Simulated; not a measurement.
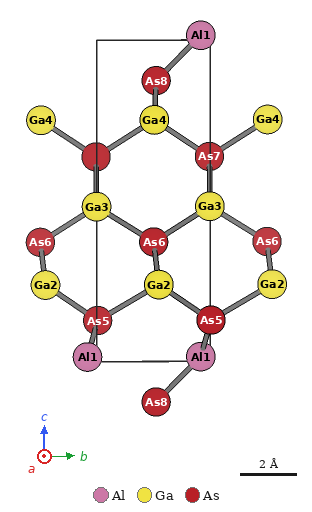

Starting structure of crystalline AlGa3As4 (a generated structure, set up in P1) (coarse preliminary run). Style: ball-and-stick. Shown: the cell of the calculation, along the a axis.

All numbers below come from an electronic-structure code, DFT PBE, scalar-relativistic, plane waves, PAW.

Input
```yaml
crystal:
  lattice:
    - [4.0009177716, 0.0032292229, 0.0089433245]
    - [0.0032292229, 4.0959607457, 0.0076796635]
    - [0.0252723828, 0.021701482, 11.6152894238]
  atoms:
    - { symbol: Al, position: [-0.0091164272, -0.0817953132, 0.0146443694] }
    - { symbol: Ga, position: [0.5405907491, 0.5475486134, 0.2392665308] }
    - { symbol: Ga, position: [0.0263560986, -0.0018530451, 0.48251127] }
    - { symbol: Ga, position: [0.4871217278, 0.5080084316, 0.7518708538] }
    - { symbol: As, position: [0.4623976614, 0.007833681, 0.1281954141] }
    - { symbol: As, position: [-0.0034095342, 0.5022829852, 0.37217255] }
    - { symbol: As, position: [0.4934214865, -0.0061032753, 0.6373537381] }
    - { symbol: As, position: [0.0026382379, 0.5240779224, 0.8739852738] }
basis:
  ecutwfc: 420
kpoints:
  mp_grid: { grid: [4, 4, 1] }
hamiltonian:
  xc: pbe
scf:
  occupations: { method: gaussian, width: 0.1 }
  lower_state_search: "off"
output:
  forces: true
  stress: true
  eigenvalues: true
relax:
  adjacent_minimum: "off"
  f_tol: 0.025
  max_steps: 60
  cell: { stress_tol: 0.25 }
```

Command:
```bash
dft run input.yaml --threads 4 --pin off --max-ram 8192MiB --backend cpu --events-out ev --progress --plain --runs-dir out
```

### What does the optimiser find from here?

The largest move relative to the cell is that of Al1, 0.37 Å roughly along [0 3 −1]. By element the largest moves are Al 0.37 Å, Ga 0.28 Å, As 0.16 Å. The volume changes by −0.6 %, with a 4.001 → 4.085 Å (+2.1 %), b 4.096 → 4.087 Å (−0.2 %), c 11.615 → 11.331 Å (−2.4 %), α 89.8° → 90.0°, β 89.7° → 89.9°. Some distances before and after: Al1–As8 2.966 → 2.479 Å, Ga3–As7 2.783 → 2.485 Å, Ga2–As5 2.302 → 2.491 Å, Ga2–As6 2.669 → 2.486 Å. Among the angles between lasting bonds that change: Al1–As5–Ga2 93.3° → 108.7°, As7–Ga3–As7 96.0° → 110.5°, Ga3–As7–Ga3 96.0° → 110.5°. Within 0.06 Å the space group is P1 at the start and P-4m2 at the end; at a tighter tolerance it can be lower. The energy falls by 174 meV per atom in 3 accepted moves (4 points after the start). The largest force component goes from 1.9 to 0.0066 eV/Å. Pressure: 2.24 GPa at the start and −0.02 GPa at the end. The SCF was repeated once at an unchanged geometry on a basis and grid sized afresh for the cell, which shifted the energy by less than 0.05 meV per atom at most. Cost: 15 s on 4 threads of Arm Neoverse V2 (shared host), peak memory 0.6 GiB.

Step by step:

| step | E − E(0), meV/atom | largest force component, eV/Å | pressure, GPa | volume, Å³/atom | note |
| --- | --- | --- | --- | --- | --- |
| 0 | 0.00 | 1.9291 | 2.24 | 23.793 |  |
| 1 | -149.71 | 1.0034 | 0.37 | 23.563 |  |
| 2 | -173.74 | 0.0344 | 0.12 | 23.594 |  |
| 3 | -174.01 | 0.0066 | -0.02 | 23.646 |  |
| 4 | -173.98 | 0.0066 | -0.02 | 23.646 | same geometry, new basis |

Final geometry:

```
Al Ga As
1.0
     4.08507    0.00011    0.00499
     0.00012    4.08667    0.00130
     0.01495    0.00408   11.33130
Al Ga As
1 3 4
Cartesian
  0.0011 4.0853 0.0015
  2.0489 2.0443 2.8322
  0.0077 4.0881 5.6666
  2.0540 2.0475 8.5050
  2.0441 0.0010 1.4057
  0.0057 2.0445 4.2491
  2.0499 0.0042 7.0857
  4.0966 2.0464 9.9340
```

The end point in the same view:

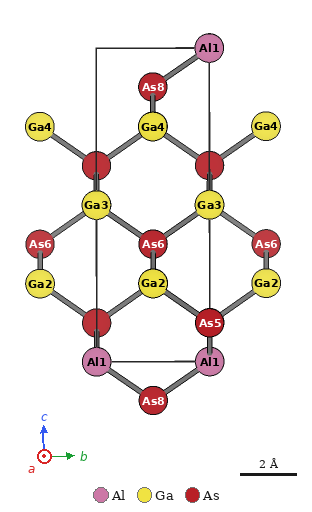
